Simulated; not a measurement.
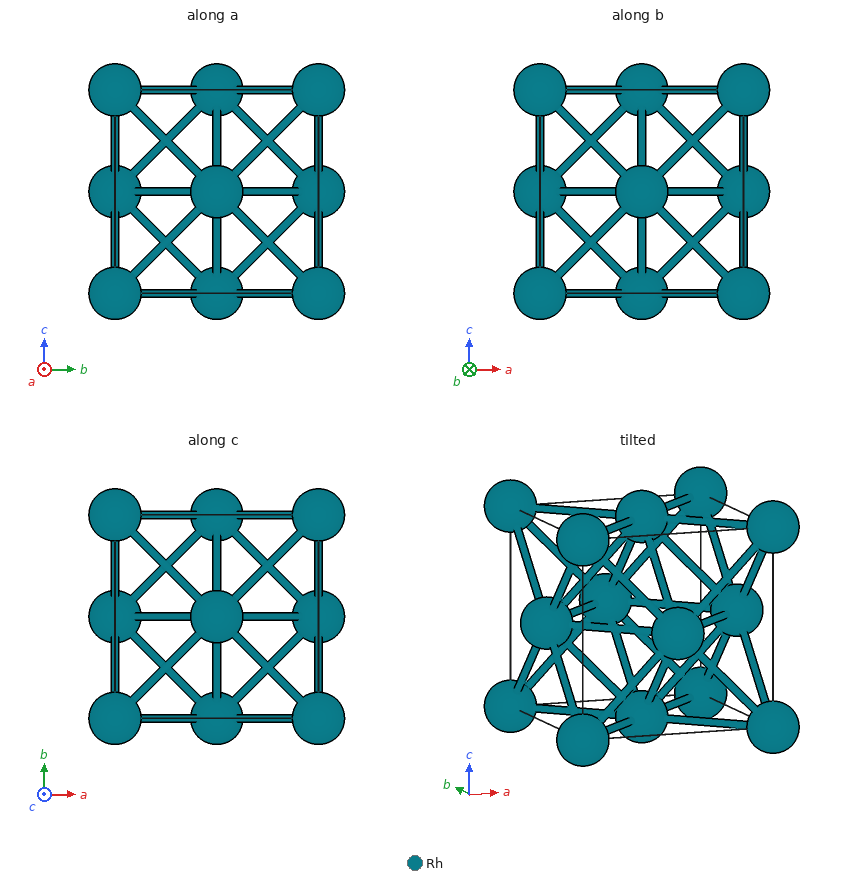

The figure gives a ball-and-stick picture of the atoms, viewed along the a axis, along the b axis, along the c axis and slightly off an axis. The wireframe shows the conventional unit cell.

Lattice parameters: a = 3.800 Å, b = 3.800 Å, c = 3.800 Å, α = 90.00°, β = 90.00°, γ = 90.00°. Put a along x and b in the xy plane.

Write down what is shown as a POSCAR file.

Answer.
```
Rh
1.0
     3.800    0.000    0.000
     0.000    3.800    0.000
     0.000    0.000    3.800
Rh
4
Direct
  0.0000 0.0000 0.0000
  0.0000 0.5000 0.5000
  0.5000 0.0000 0.5000
  0.5000 0.5000 0.0000
```

The model was built from a structure type filled with this element by a generator (whether the element takes this form wasn't checked). The final geometry of a relaxation with DFT r2SCAN, scalar-relativistic, plane waves, PAW is shown.

Timing: the r2SCAN cell relaxation behind this took 35 s of wall time on one thread (processor not recorded). The program was a development build.
